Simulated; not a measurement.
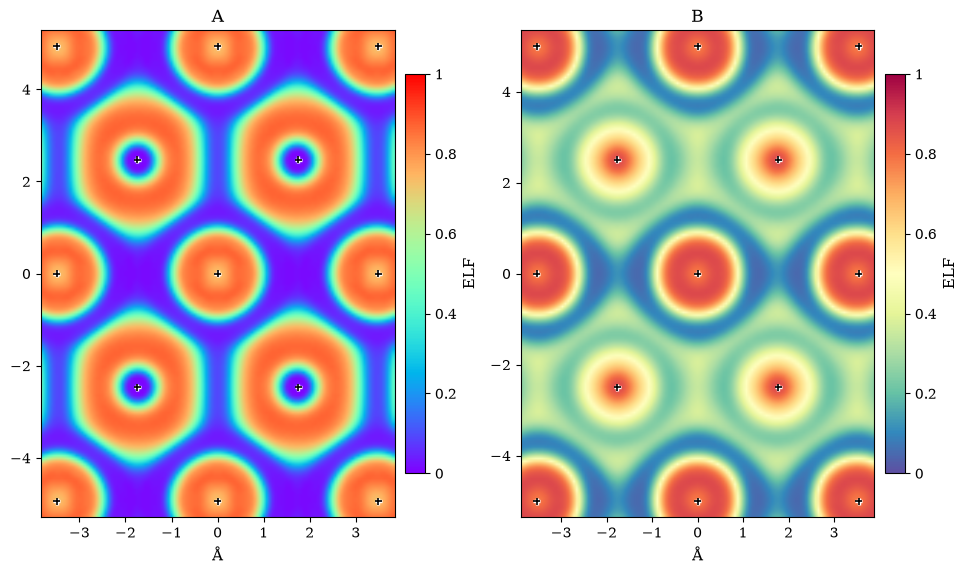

The ELF of 2 systems, each on a plane through atoms (crosses mark nuclei in the plane).

Theory: DFT r2SCAN, scalar-relativistic, plane waves, PAW.

System 1: LuAg, the (11̄0) plane of the conventional cell. Space group Pm-3m; started from the CsCl prototype, which need not be the ambient phase.

System 2: CaS, the (011) plane of the conventional cell. Space group Pm-3m; started from the CsCl prototype, which need not be the ambient phase.

Q: Match each panel to its system.

A: Panel A is system 2, CaS: the plane holds Ca and S. Ca–S (3.02 Å): the ELF peaks at about 0.85 in the valence shell of S, 0.9 Å from its nucleus, and is about 0.30 at the midpoint; an ionic contact with no shared pair. Panel B is system 1, LuAg: the plane holds Lu and Ag. Lu–Ag (3.06 Å): the ELF is about 0.25 at the midpoint (no shared electron pair shows on this line).

Timing: of two timed runs behind this (r2SCAN single point; inputs of 2 atoms), the shorter took 3 s of wall time and the longer 21 s, on 2 threads of Arm Neoverse V1. The hosts were shared, so the times are rough. The program was a development build.
